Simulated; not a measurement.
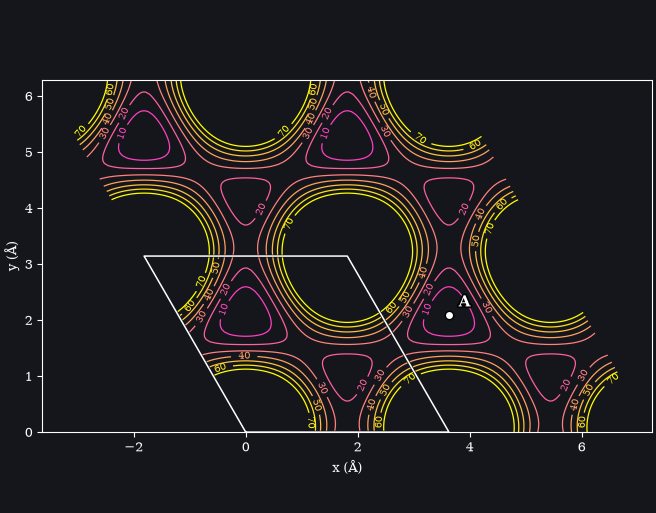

A bilayer of two NbTe₂ sheets of the 1H type, the upper one turned by 180 degrees about the normal (6 atoms in the cell). The upper layer of a bilayer is slid over the lower one; relaxed at each slide: nothing; the origin of the map has Te6 above Te2; the distance between the facing planes is held at 3.48 Å. Places are given modulo a cell vector. The map is drawn in real space over the plane of the slide. Grid: 6 × 6 points; 10 points were computed and 26 follow by symmetry. Energies are in mJ/m², from the lowest grid point. At a held distance the lowest stacking need not be the one that binds best once the distance relaxes. Method: DFT PBE+D3(BJ), scalar-relativistic, plane waves, PAW. Settings: cutoff 420 eV, k-mesh 9×9×1, gaussian smearing 0.1 eV, no spin polarisation.

The picture shows contour lines labelled in mJ/m² (none above 70), the outline of one cell of the 2 × 2 shown, the point A. Between grid points the surface is interpolated.

Find the lowest pass out of the well at A.

The easiest path leads from the well at (2/6, 4/6) of the cell vectors to the well at (4/6, 2/6) of the cell vectors, about 13 mJ/m² higher. Its highest point lies about 25 mJ/m² above the bottom of the first well on the interpolated surface, at about (0.95, 0.48) of the cell vectors. Seen from the upper well the barrier is about 12 mJ/m². This is the barrier on the constrained surface; relaxing the other coordinates would change it.

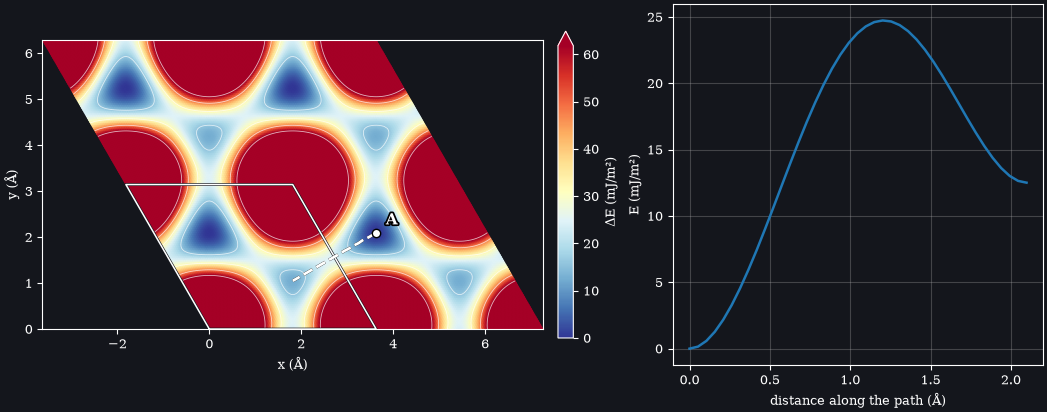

In the figure: a smooth colour map with a few white contour lines, a line along the lowest path, the outline of one cell of the 2 × 2 shown, one colour for all values above the top of the scale, the energy along the path at the right. Between grid points the surface is interpolated.

Run time: the run behind this (6 atoms in its input) took 2.8 min on one thread of Intel Xeon 6975P-C (Granite Rapids). Command: `dft run input.yaml --threads 1 --pin off --max-ram 3072MiB --backend cpu --events-out ev --progress --plain --runs-dir out`. The host was shared, so the time is rough. The program was a development build.
